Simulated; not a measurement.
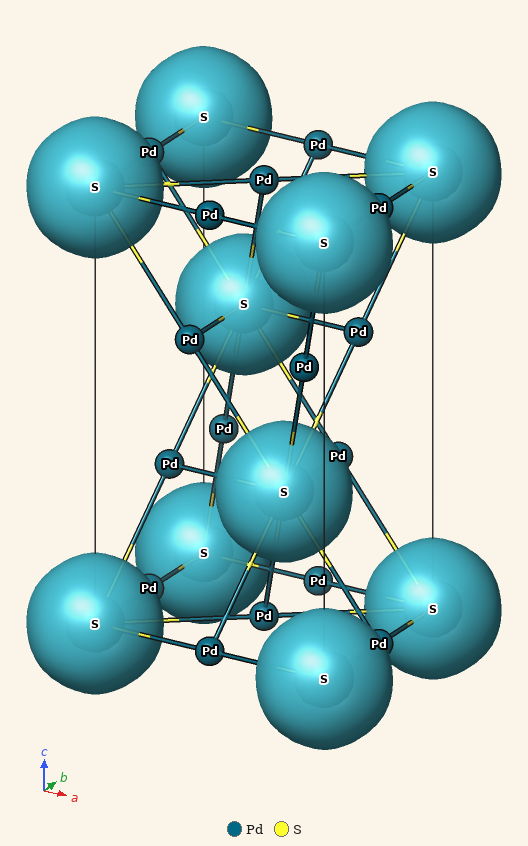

Figure. Pd$_{3}$S. Isosurface of the ELF at 0.6 (cyan), seen slightly off an axis. Only the valence region is drawn (cores and ρ < 0.01 e/Å³ removed). Sticks mark near contacts.

Space group R-3m; a structure generated by program, which may or may not match a known phase.

The calculation used an electronic-structure code, DFT PBE, scalar-relativistic, plane waves, PAW.

Core electrons are frozen (PAW), and the valence fields are smoothed inside the atomic spheres.

### Describe the localisation domains.

The ELF exceeds this value in three regions wrapped around S (the valence shell of each), counted in one cell of 12 atoms. Regions shared between cells count once. Profiles from the grid: Pd–S (2.74 Å): the ELF peaks at about 0.85 in the valence shell of S, 0.8 Å from its nucleus, and drops to about 0.15 between the two atoms. Pd–S (2.85 Å): the ELF peaks at about 0.85 in the valence shell of S, 0.8 Å from its nucleus, and drops to about 0.15 between the two atoms.

### Does the calculation make it a metal, or give it a gap?

It has no gap at the Fermi level in this calculation; for some compounds with open d or f shells that is a failure of the functional, or of the magnetic order tried, and not a property.

Cost: the PBE cell relaxation behind this (4 atoms in its input) took 3 min of wall time on one thread of Intel Xeon Platinum 8259CL (Skylake/Cascade Lake), with a peak memory of 0.62 GiB. Command: `dft run input.yaml --threads 1 --pin off --max-ram 2560MiB --backend cpu --events-out ev --progress --plain --runs-dir out`. The host was shared with other jobs. The program was a development build.
